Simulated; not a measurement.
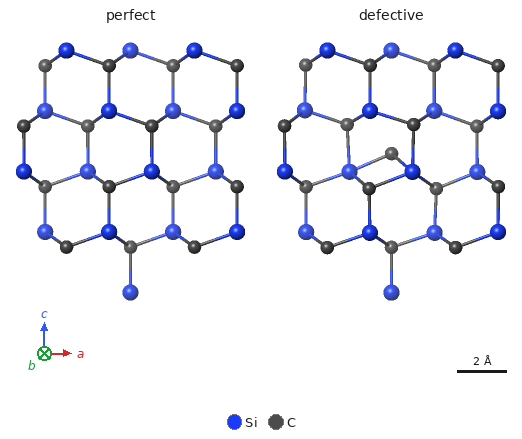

Left: perfect SiC. Right: the same region with one point defect, after relaxing the atoms in a supercell of 256 sites. A ball-and-stick model of the atoms within 6.0 Å of one point, in a slice 3.4 Å thick across the line of sight, seen along the b axis.

Theory: DFT, PBEsol, PAW, plane waves. Set-up: plane-wave cutoff 420 eV; k-point mesh 1 × 1 × 1; mesh shifted by (0.25, 0.25, 0.25); collinear spin. Fermi-Dirac smearing of 0.01 eV. A uniform background neutralises the charged cell. The axes drawn are those of the host's conventional cell.

### Which defect is it?

An extra carbon atom is put between the host's atoms (an interstitial).

The charge state of the cell is −1.

### How does the lattice respond?

The C atom starts at a place that has, in the undisturbed host, about 6 C at 2.01 to 2.38 Å, 6 Si at 2.01 to 2.38 Å around it and ends with 3 Si at 1.90 to 1.91 Å, 3 C at 2.20 to 2.21 Å. Of the host's atoms, a carbon atom moves furthest from its site, by 0.12 Å. The C atom itself moves about 0.21 Å from where it was put, the exact value depending on how a shift of the host is counted. The cell's net moment is 3.00 μB.

Limits of the set-up: the cell is charged, on a uniform background, and energies carry no finite-size correction.

The PBEsol relaxation behind this (257 atoms in its input) took 39 s of wall time on one NVIDIA GB300 GPU, with 8 threads of Arm Neoverse V2. Command: `dft run in.yaml --threads 8 --pin off --max-ram 118750MiB --runs-dir r --events-out ev --progress --plain --backend cuda --devices 0,`. The machine was shared, and the program was a development build.
